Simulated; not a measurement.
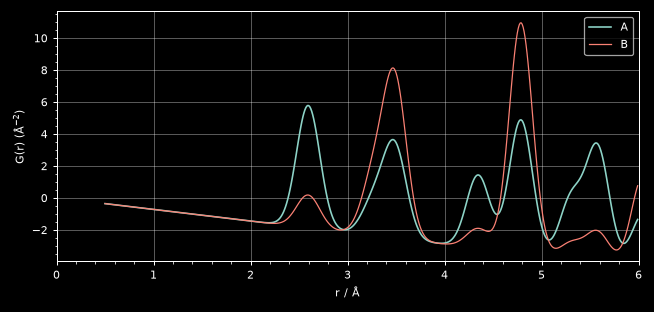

Two calculated pair distribution functions of the same structure of ThN, one with X-ray weights (atomic numbers) and one with neutron weights (tabulated coherent scattering lengths, natural isotope mix where the element has one), both with peak width σ = 0.12 Å. Structure used: the geometry relaxed at fixed volume with DFT PBE, scalar-relativistic, plane waves, PAW; the starting structure was generated, so it need not be a known form of this composition.

```cif
data_structure
_symmetry_space_group_name_H-M 'P-6m2'
_symmetry_Int_Tables_number 187
_cell_length_a 3.4944
_cell_length_b 3.4944
_cell_length_c 3.2741
_cell_angle_alpha 90.000
_cell_angle_beta 90.000
_cell_angle_gamma 120.000
_cell_volume 34.62
loop_
_atom_site_label
_atom_site_type_symbol
_atom_site_symmetry_multiplicity
_atom_site_Wyckoff_symbol
_atom_site_fract_x
_atom_site_fract_y
_atom_site_fract_z
_atom_site_occupancy
Th1 Th 1 a 0.00000 0.00000 0.00000 1
N1 N 1 f 0.66667 0.33333 0.50000 1
```

Q: Tell the X-ray curve from the neutron curve.

A: Curve A is the neutron PDF and B the X-ray PDF. The weight that changes most is that of Th–Th (first at 3.27 Å): 0.86 for X-rays, 0.27 for neutrons.

Q: Give the weight with which each partial g(r) enters the total (Faber–Ziman weights, summing to 1).

A:
| pair | X-ray | neutron |
| --- | --- | --- |
| Th–Th | 0.86 | 0.27 |
| Th–N | 0.13 | 0.50 |
| N–N | 0.01 | 0.23 |

Scattering lengths used: Th 10.31 fm, N 9.36 fm.

The PBE fixed-volume relaxation behind this (2 atoms in its input) needed 9.5 s on 2 threads (processor not recorded). The command was `dft run input.yaml --threads 2 --pin off --max-ram 3072MiB --backend cpu --events-out ev --progress --plain --runs-dir out`. The program was a development build.
